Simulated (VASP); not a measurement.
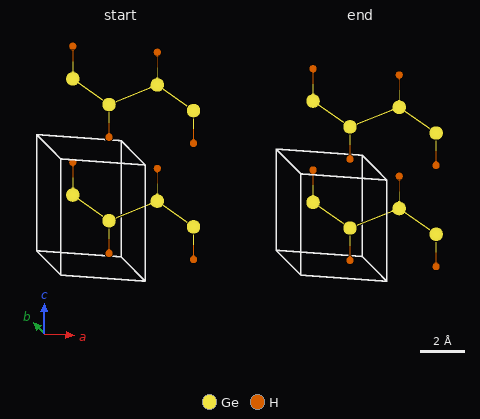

The structure of crystalline GeH (a generated structure, set up in P-3m1) before (left) and after (right) a relaxation, at one scale.

Style: ball-and-stick. Shown: the cell of the calculation, repeated 2 × 1 × 2 with one cell outlined, slightly off an axis.

The run lets cell and atoms move.

The calculation used VASP 6.6.1, Kohn-Sham DFT of a periodic cell, PBE with D4, VASP PAW PBE potentials, recommended.

Input file:
```
  PREC = Accurate
  ENCUT = 600
  EDIFF = 1E-6
  ISMEAR = 0
  SIGMA = 0.05
  LREAL = F
  LASPH = T
  NELM = 60
  ALGO = Normal
  ISIF = 3
  LWAVE = F
  LCHARG = F
  GGA = PE
  IVDW = 13
  IBRION = 2
  NSW = 60
  EDIFFG = -0.005
```

Launched with:
```bash
cat potpaw_PBE.64/Ge_d/POTCAR potpaw_PBE.64/H/POTCAR > POTCAR
mpirun -np 1 vasp_std > vasp.out
```

### Summarise the run.

The relaxation stopped without meeting its thresholds, so the last structure isn't shown to be converged. The largest moves relative to the cell, 0.23 Å, are those of H atoms. By element the largest moves are H 0.23 Å, Ge 0.04 Å. The drawn cell changes as follows: a = b 3.970 → 4.048 Å (+2.0 %), c 5.540 → 4.827 Å (−12.9 %); the volume changes by −9.4 %. Some distances before and after: Ge–Ge 2.409 → 2.449 Å, Ge–H 1.560 → 1.545 Å. The space group stays P-3m1 (No. 164). The energy falls by 13.8 meV per atom in 59 geometry steps. Largest force component: 0.41 eV/Å at the start, 0.012 eV/Å at the end. Pressure: 1.01 GPa at the start and −0.16 GPa at the end.

Time and hardware: the PBE+D4 cell relaxation behind this (4 atoms in its input) lasted 24 min of wall time on one MPI rank of Intel Xeon Platinum 8488C (Sapphire Rapids). The host was shared with other jobs, which can slow a run.
